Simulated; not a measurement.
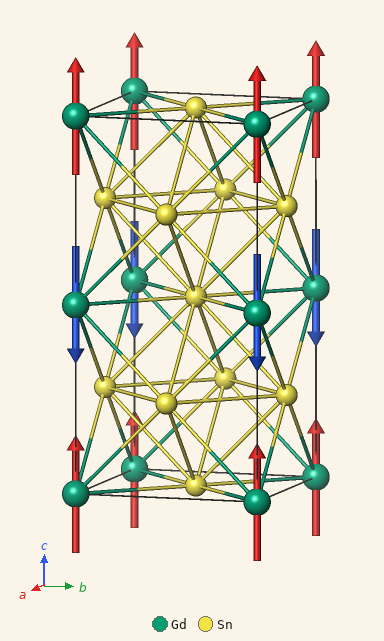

The image is a ball-and-stick drawing of a crystal, viewed slightly off an axis. The frame is the simulation cell; atoms at its boundary are shown with their periodic copies. Arrows are the site magnetic moments above 0.25 μB; longer means larger, and red and blue are up and down (without spin-orbit coupling the axis itself is arbitrary).

This is the state reached for GdSn₃. Theory: DFT PBE, scalar-relativistic, plane waves, PAW. Numerical settings: a kinetic-energy cutoff of 420 eV, k-points on an 8×8×4 grid, Gaussian smearing of 0.05 eV, collinear spins.

### What do the arrows say about the order?

Antiferromagnetic (within this cell). Site moments: 1 Gd +6.9 μB and 1 Gd −6.9 μB. The net spin moment of the whole cell is 0.0 μB.

Starting structure: a structure type known for this compound. It was relaxed at fixed volume with the program, DFT PBE, scalar-relativistic, plane waves, PAW.

The PBE fixed-volume relaxation behind this (8 atoms in its input) needed 75 s of wall time on 2 threads of Arm Neoverse V2, with a peak memory of 1.2 GiB. The host was shared, so the time is rough. The program was a development build.
